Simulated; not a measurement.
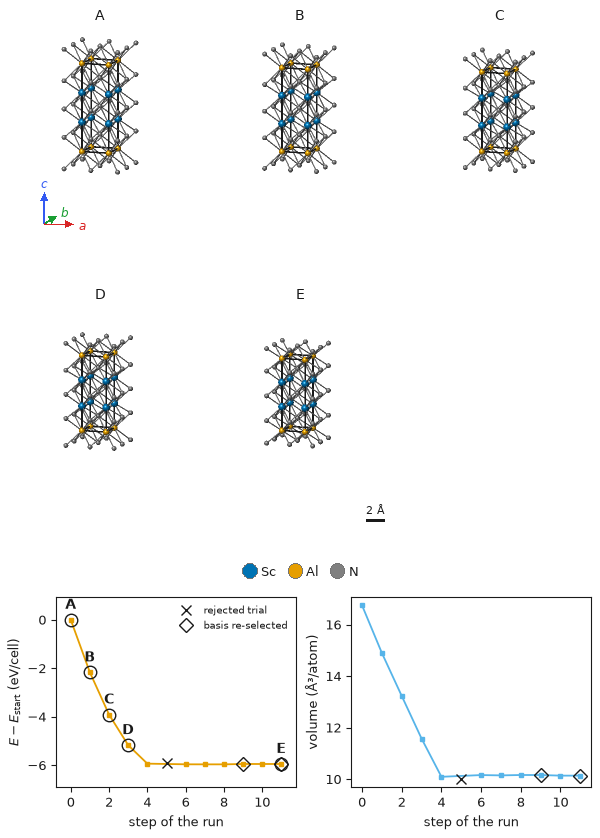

Frames of a relaxation of a crystal of Sc2AlN3 (a generated structure, set up in P4/mmm) (coarse preliminary run), marked on the history of the run. A ball-and-stick model of the cell of the calculation, seen slightly off an axis.

These are results of DFT PBE, scalar-relativistic, plane waves, PAW, not measurements. (plane-wave cutoff 420 eV; k-point mesh 6 × 6 × 2; occupations gaussian; smearing width 0.1 eV; no spin polarisation; cell and atoms relaxed; force threshold 0.04 eV/Å; at most 70 steps)

Q: Describe the path.

A: The largest moves relative to the cell, 0.19 Å, are those of N atoms. Largest moves by element: N 0.19 Å, Sc 0.02 Å. Al stays in place. Cell: a = b 3.166 → 2.724 Å (−14.0 %), c 10.025 → 8.198 Å (−18.2 %). Volume −39.5 %. Some distances before and after: Al–Sc 3.343 → 2.715 Å, Sc–Sc 3.340 → 2.768 Å, Al–N 2.867 → 2.313 Å, Sc–Sc 3.166 → 2.724 Å. Among the angles between lasting bonds that change: Sc–N–Sc 110.6° → 106.6°. The space group stays P4/mmm (No. 123). The energy falls by 5.946 eV per cell of the calculation in 8 accepted moves (11 points after the start). Largest force component: 0.88 eV/Å at the start, 0.0029 eV/Å at the end. Pressure: −28.98 GPa at the start and 0.03 GPa at the end. The line search rejected the trial step at point 5 of the run, counted from 0. The SCF was repeated twice at an unchanged geometry on a basis and grid sized afresh for the cell, which shifted the energy by 15.1 meV per cell of the calculation at most. Energy changes below include the shifts from bases selected anew. From step 0 to 1: N atoms move most (0.04 Å), volume −11.0 %, energy −2.170 eV per cell of the calculation. From step 1 to 2: Sc atoms move most (0.03 Å), volume −11.2 %, energy −1.739 eV per cell of the calculation. From step 2 to 3: N atoms move most (0.04 Å), volume −12.5 %, energy −1.261 eV per cell of the calculation. From step 3 to 11: N atoms move most (0.19 Å), volume −12.4 %, energy −0.775 eV per cell of the calculation.

| step | E − E(0), meV/atom | largest force component, eV/Å | pressure, GPa | volume, Å³/atom | note |
| --- | --- | --- | --- | --- | --- |
| 0 | 0.00 | 0.8808 | -28.98 | 16.748 |  |
| 1 | -361.69 | 0.6353 | -27.72 | 14.898 |  |
| 2 | -651.57 | 0.2796 | -23.09 | 13.231 |  |
| 3 | -861.80 | 1.0109 | -13.26 | 11.575 |  |
| 4 | -988.65 | 0.4019 | 1.98 | 10.094 |  |
| 5 | -987.61 | 0.3336 | 2.52 | 10.016 | rejected |
| 6 | -993.20 | 0.1212 | 0.23 | 10.161 |  |
| 7 | -993.50 | 0.0416 | 0.27 | 10.149 |  |
| 8 | -993.51 | 0.0051 | 0.04 | 10.163 |  |
| 9 | -991.00 | 0.0054 | -0.40 | 10.163 | same geometry, new basis |
| 10 | -991.09 | 0.0028 | 0.04 | 10.139 |  |
| 11 | -990.99 | 0.0029 | 0.03 | 10.139 | same geometry, new basis |

Limits of the set-up: without a dispersion correction the spacing of layers or molecules that only dispersion holds together is unreliable.

Timing: the PBE cell relaxation behind this (6 atoms in its input) needed 36 s (wall time) on one thread of Arm Neoverse V2, with a peak memory of 0.38 GiB. Launch command: `dft run input.yaml --threads 1 --pin off --max-ram 2560MiB --backend cpu --events-out ev --progress --plain --runs-dir out`. The host was shared with other jobs. The program was a development build.
